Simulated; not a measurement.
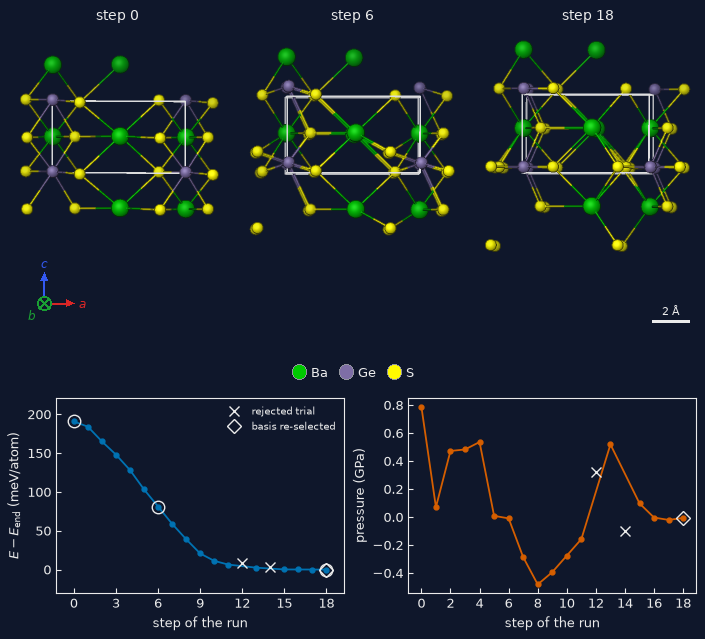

Frames of a relaxation of solid Ba2GeS4 (built on the Li2MnBr4-65 type type), marked on the history of the run. Style: ball-and-stick. Shown: the cell of the calculation, along the b axis.

Case: shaken.

Theory: DFT, PBEsol, plane waves, PAW. Settings: plane-wave cutoff 420 eV; k-point mesh 2 × 2 × 4; occupations fermi dirac; smearing width 0.05 eV; no spin polarisation; cell and atoms relaxed; force threshold 0.01 eV/Å; at most 120 steps.

> Describe the path.

The largest move relative to the cell is that of an S atom, 1.83 Å roughly along −c. By element the largest moves are S 1.83 Å, Ba 0.48 Å, Ge 0.26 Å. The volume changes by −3.3 %, with a 7.446 → 7.037 Å (−5.5 %), b 7.636 → 7.036 Å (−7.9 %), c 3.906 → 4.273 Å (+9.4 %), α 89.0° → 90.0°, β 90.5° → 90.0°, γ 103.4° → 99.4°. Among the contacts that change: Ge–S 2.718 → 4.838 Å, Ba–S 4.973 → 3.185 Å, Ba–S 4.775 → 3.185 Å, Ge–S 2.546 → 2.268 Å. New bonds form, among them: Ba–S (4.77 → 3.19 Å), Ba–S (4.97 → 3.19 Å). Bonds break, among them: Ge–S (2.72 → 4.84 Å). Among the angles between lasting bonds that change: Ba–S–Ba 158.9° → 95.7°, S–Ge–S 174.2° → 118.8°, S–Ba–S 68.9° → 117.9°. The space group (tolerance 0.01 Å) goes from P1 (No. 1) to Amm2 (No. 38). Over 15 accepted moves (18 points after the start) the energy falls by 191 meV per atom. The largest force component goes from 0.51 to 0.0078 eV/Å. Pressure: 0.79 GPa at the start and −0.01 GPa at the end. The line search rejected the trial steps at points 12, 14 of the run, counted from 0. At 1 point the geometry stayed and the basis and grid were re-selected for the new cell (energy shift of 0.1 meV per atom at most each time). Cost: 47 s on 4 threads of Arm Neoverse V1, with other jobs on the host, peak memory 0.55 GiB. From step 0 to 6: an S atom moves most (0.97 Å), volume +3.7 %, energy −110 meV per atom. From step 6 to 18: an S atom moves most (0.85 Å), volume −6.8 %, energy −81.3 meV per atom.
